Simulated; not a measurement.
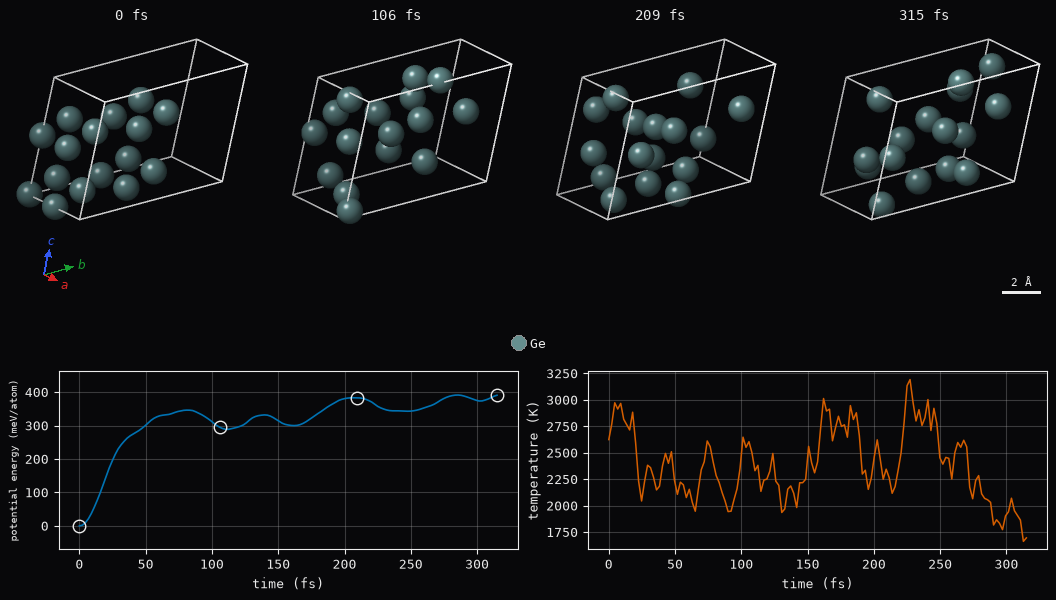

First-principles dynamics of a 16-atom cell of Ge, 315 fs long. The cell was cut from the diamond crystal. Frames and the history of the run. A spheres-only model of the reduced simulation cell, seen slightly off an axis. Atoms that leave the cell re-enter on the other side. Lengths and directions refer to the drawn axes.

Theory: DFT PBEsol, scalar-relativistic, plane waves, PAW. Set-up: plane-wave cutoff 420 eV; k-point mesh 2 × 2 × 2; Fermi-Dirac smearing 0.24 eV; low-accuracy preset; volume 1.05 times that of the reference cell; Langevin thermostat (NVT); set temperature 2800 K; time step 2.25 fs; friction 0.01 per fs.

Input file:
```yaml
accuracy: low
crystal:
  lattice:
    - [0.0, 5.752803, 5.752803]
    - [5.752803, 0.0, 5.752803]
    - [5.752803, 5.752803, 0.0]
  atoms:
    - { symbol: Ge, position: [0.0, 0.0, 0.0] }
    - { symbol: Ge, position: [0.125, 0.125, 0.125] }
    - { symbol: Ge, position: [0.0, 0.0, 0.5] }
    - { symbol: Ge, position: [0.125, 0.125, 0.625] }
    - { symbol: Ge, position: [0.0, 0.5, 0.0] }
    - { symbol: Ge, position: [0.125, 0.625, 0.125] }
    - { symbol: Ge, position: [0.0, 0.5, 0.5] }
    - { symbol: Ge, position: [0.125, 0.625, 0.625] }
    - { symbol: Ge, position: [0.5, 0.0, 0.0] }
    - { symbol: Ge, position: [0.625, 0.125, 0.125] }
    - { symbol: Ge, position: [0.5, 0.0, 0.5] }
    - { symbol: Ge, position: [0.625, 0.125, 0.625] }
    - { symbol: Ge, position: [0.5, 0.5, 0.0] }
    - { symbol: Ge, position: [0.625, 0.625, 0.125] }
    - { symbol: Ge, position: [0.5, 0.5, 0.5] }
    - { symbol: Ge, position: [0.625, 0.625, 0.625] }
basis:
  ecutwfc: 420.0
kpoints:
  mp_grid: { grid: [2, 2, 2] }
hamiltonian:
  xc: pbesol
scf:
  occupations: { method: fermi_dirac, width: 0.24 }
  lower_state_search: "off"
md:
  timestep: 2.25
  n_steps: 140
  ensemble: nvt_langevin
  temperature: 2800.0
  initial_velocities: maxwell_boltzmann
  seed: 827046
  friction: 0.01
```

Launched with:
```bash
dft run input.yaml --threads 2 --pin off --max-ram 5120MiB --backend cpu --events-out ev --progress --plain --runs-dir out
```

> What happens in this trajectory?

Over the second half the temperature averages 2439 K (spread ±383 K). The potential energy in the second half lies on average 359 meV per atom above the first frame. In the second half of the run the atoms are, in the root-mean-square, this far from where they began (common drift taken out): Ge 1.11 Å. That is a large part of the typical shortest distance between atoms in the first frame, about 2.5 Å and still growing: the atoms leave their places as in a liquid, so the crystal loses its order.

Limits of the set-up: the k-point mesh may be coarse for a cell with partly filled bands; the program's low-accuracy preset was used.

Cost: 18 min on 2 threads of Intel(R) Xeon(R) 6975P-C (Granite Rapids) (shared host), peak memory 1.3 GiB.
